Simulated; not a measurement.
```
CELL_PARAMETERS angstrom
7.48085 0.00000 -0.00219
0.00000 4.54890 0.00000
-0.00233 0.00000 7.87282
ATOMIC_POSITIONS crystal
As 0.99729 0.00000 0.33099
Sb 0.00236 0.50000 0.83426
Sb 0.49912 0.50000 0.17315
Sb 0.50339 0.00000 0.66179
In 0.35405 0.00000 0.33360
In 0.38050 0.50000 0.83480
In 0.88081 0.50000 0.17907
In 0.88249 0.00000 0.65233
```

Space group Pm; started from the ordered alloy on wurtzite lattice prototype, which need not be the ambient phase.

These are results of DFT, PBE, plane waves, PAW, not measurements.

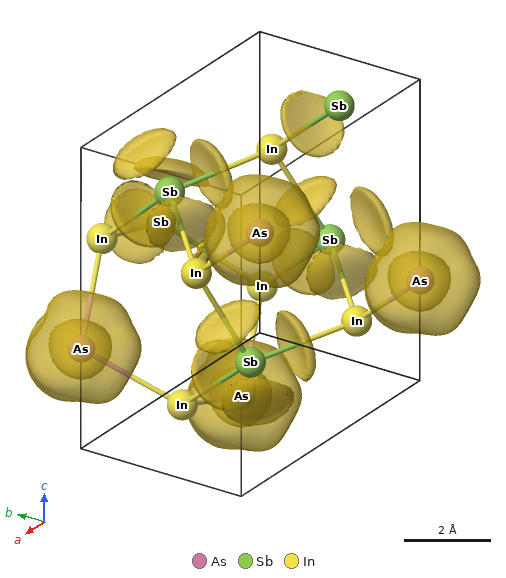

In₄Sb₃As. Isosurface of the ELF at 0.6 (yellow), seen at an oblique angle. Core shells and regions of very low density are left out. Sticks mark near contacts.

In a PAW calculation such maps are meaningful between the atoms, not at the nuclei.

Q: Describe the localisation domains.

A: The surface consists of twelve regions between bonded In–Sb atoms (shared pairs) and one region on As in which the atom's valence shell and bonds are merged, counted in one cell of 8 atoms. Regions shared between cells count once. Along the contacts the grid gives the following. In–As (2.67 Å): the ELF peaks at about 0.75 between the atoms. In–Sb (2.81 Å): the ELF peaks at about 0.65 between the atoms.

Run time: the PBE band structure behind this (8 atoms in its input) took 28 s (wall time) on 4 threads of Intel Xeon Platinum 8488C (Sapphire Rapids), with a peak memory of 1.5 GiB. The command was `dft run input.yaml --threads 4 --pin off --max-ram 6451MiB --backend cpu --events-out ev --progress --plain --runs-dir out`. The host was shared with other jobs. The program was a development build.
